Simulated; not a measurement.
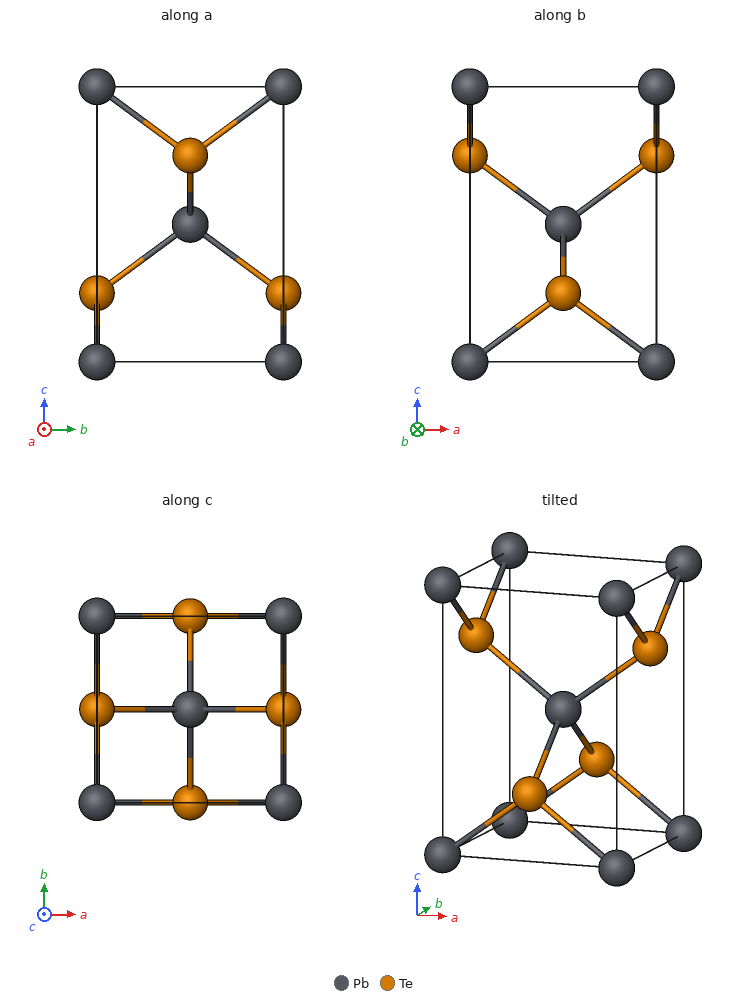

The figure gives a ball-and-stick picture of the atoms, viewed along the a axis, along the b axis, along the c axis and slightly off an axis. The frame is the conventional unit cell; atoms at its boundary are shown with their periodic copies.

Lattice parameters: a = 5.150 Å, b = 5.150 Å, c = 7.599 Å, α = 90.00°, β = 90.00°, γ = 90.00°.

Q: Express the structure as a table of Wyckoff sites.

A: Space group I-4m2 (No. 119).
```tsv
atom	site	x	y	z
Pb	2a	0.0000	0.0000	0.0000
Te	2d	0.5000	0.0000	0.2500
```

The starting point was a structure type filled with these elements by a generator (whether the compound takes this form wasn't checked). The cell was then strained or its atoms displaced on purpose. An electronic-structure calculation with the program was run on it.

The r2SCAN single point behind this (2 atoms in its input) needed 9 s of wall time on 4 threads (processor not recorded). The program was a development build.
